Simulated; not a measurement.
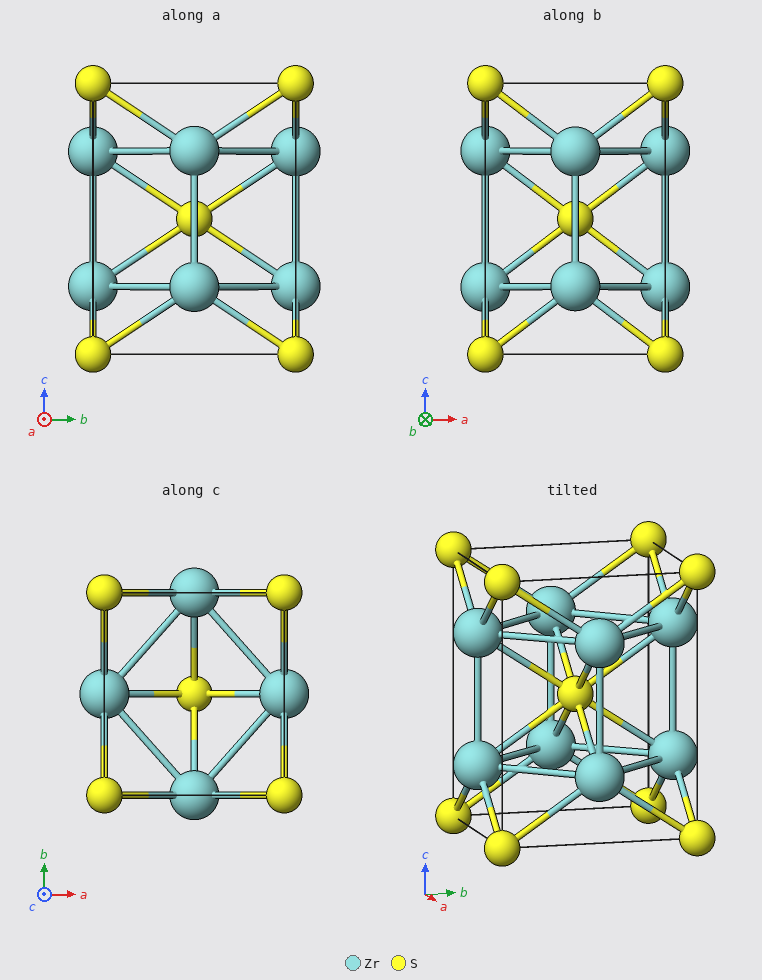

An orthographic ball-and-stick view of the structure, along the a axis, along the b axis, along the c axis and slightly off an axis. Atoms at the boundary of the conventional unit cell (the box) are drawn once for each face, edge or corner they touch.

Lattice parameters: a = 4.129 Å, b = 4.652 Å, c = 6.224 Å, α = 90.00°, β = 90.00°, γ = 90.00°. Put a along x and b in the xy plane.

Question: Express the structure as a POSCAR file, with free fractional coordinates to two decimals.

Answer:
```
Zr S
1.0
     4.129    0.000    0.000
     0.000    4.652    0.000
     0.000    0.000    6.224
Zr S
4 2
Direct
  0.50 0.00 0.25
  0.50 0.00 0.75
  0.00 0.50 0.75
  0.00 0.50 0.25
  0.00 0.00 0.00
  0.50 0.50 0.50
```

The structure was taken from a random cell made by a generator, so it need not be a real form of the compound. Earlier steps of the study, as a rule a relaxation of our own, may have changed the cell and positions, so they can lie some per cent off the listed ones. A calculation with the program used it as input.

A run of the PBE single point behind this (3 atoms in its input) took 12 s on one thread of Arm Neoverse V2, with a peak memory of 0.38 GiB. Launch command: `dft run input.yaml --threads 1 --pin off --max-ram 2560MiB --backend cpu --events-out ev --progress --plain --runs-dir out`. The host was shared with other jobs. The program was a development build.
